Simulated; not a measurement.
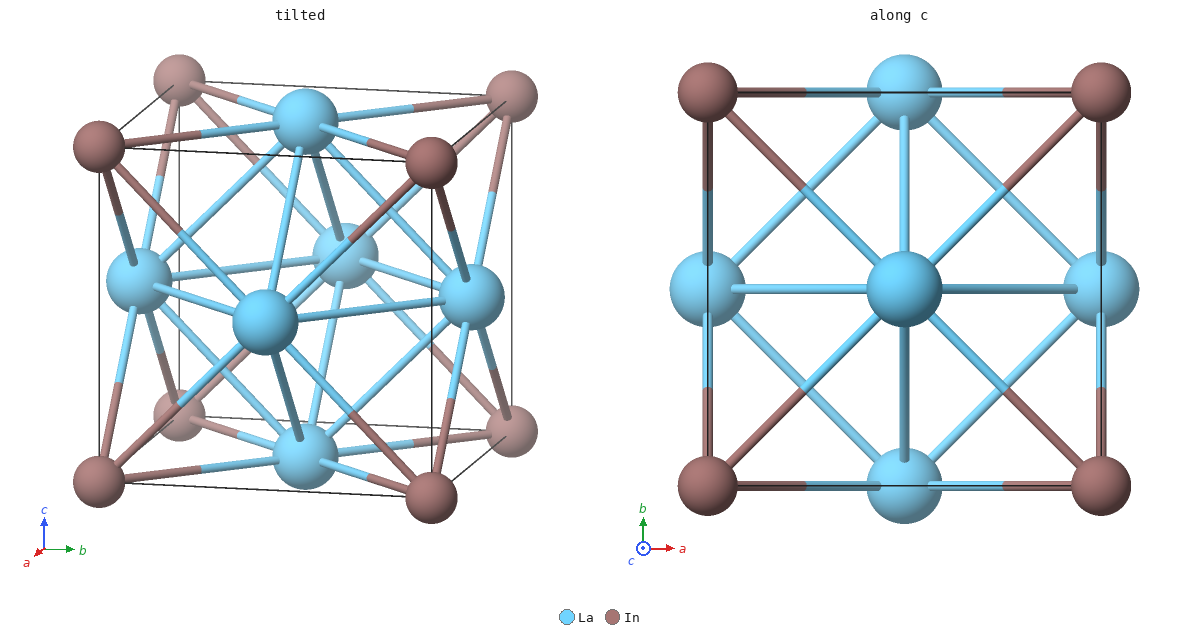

The crystal in a ball-and-stick representation, seen slightly off an axis and along the c axis. The lines enclose the conventional unit cell; boundary atoms appear with their images. Cell: a = 5.07 Å, b = 5.07 Å, c = 5.07 Å, α = 90.00°, β = 90.00°, γ = 90.00°.

Provenance: a structure type known for this compound. Earlier steps of the study, as a rule a relaxation of our own, may have changed the cell and positions, so they can lie some per cent off the listed ones. It was the input of a calculation with the program.

Q: What structure is drawn here?

A: The material is La₃In. It is primitive cubic, space group Pm-3m (No. 221). Prototype: Cu₃Au (L1₂) type. In the cell are 3 La, 1 In, which makes 1 formula unit. Around each La lie eight La and four In in a cuboctahedral arrangement (about 3.6 Å to La, 3.6 Å to In). Each In atom has twelve La in a cuboctahedral arrangement at about 3.6 Å around it. The bonds build a three-dimensional framework.

Electronic-structure method: DFT r2SCAN, scalar-relativistic, plane waves, PAW. Parameters: wavefunction cutoff 500 eV, an 8×8×8 grid in reciprocal space, Gaussian smearing of 0.05 eV, no spin polarisation.

Q: Predict the gap.

A: A metal: bands cross the Fermi level.

Q: What net charge does each kind of atom have (Bader)?

A: La +0.58 e; In -1.73 e.

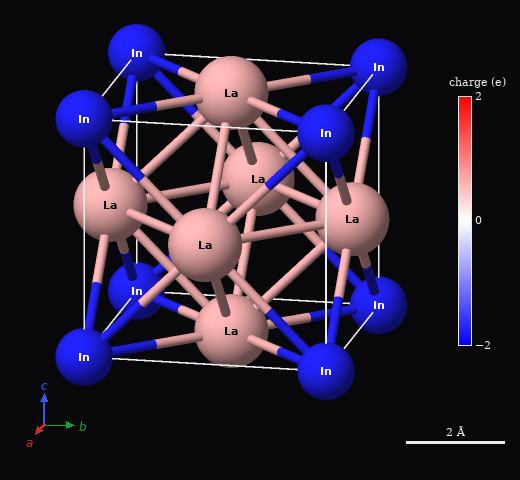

The atoms coloured by those charges. The run's cell of 4 atoms is drawn.

Q: Are forces and stress small enough to call this relaxed?

A: Yes. All forces vanish to within 0.01 eV/Å. The pressure is 0.0 GPa, close to zero.

The r2SCAN single point behind this (4 atoms in its input) took 22 s of wall time on 4 threads of Arm Neoverse V2, with a peak memory of 0.89 GiB. The command was `dft run input.yaml --threads 4 --pin off --max-ram 7168MiB --backend cpu --events-out ev --progress --plain --runs-dir out`. The host was shared with other jobs. The program was a development build.
